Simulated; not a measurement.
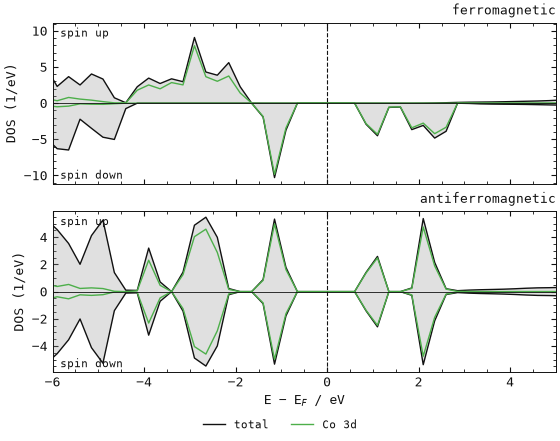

Spin-resolved densities of states of CoF₂, space group P4_2/mnm, 6 atoms in the cell, a structure borrowed from another compound, in two magnetic states on the same cell (spin down negative; each from its own Fermi level). Level of theory: DFT with r2SCAN, PAW plane waves, spin-polarised, 4×4×6 k mesh, 500 eV cutoff, Fermi-Dirac smearing of 0.1 eV.

### How does the magnetic order change the electronic structure?

Ferromagnetic: net moment 6.0 μB, local moments 6.0 μB in all, gap 1.77 eV; antiferromagnetic: net moment 0.0 μB, local moments 5.8 μB in all, gap 1.85 eV.

### Which of these states is lowest in energy?

The two lowest lie within 5 meV an atom, the antiferromagnetic one lower, which is too close to call at this level.

The structure was built from a prototype or by substitution, so it need not be a known phase.

Of two timed runs behind this (inputs of 6 atoms), the shorter took 72 s of wall time and the longer 85 s, on one thread (processor not recorded). The program was a development build.
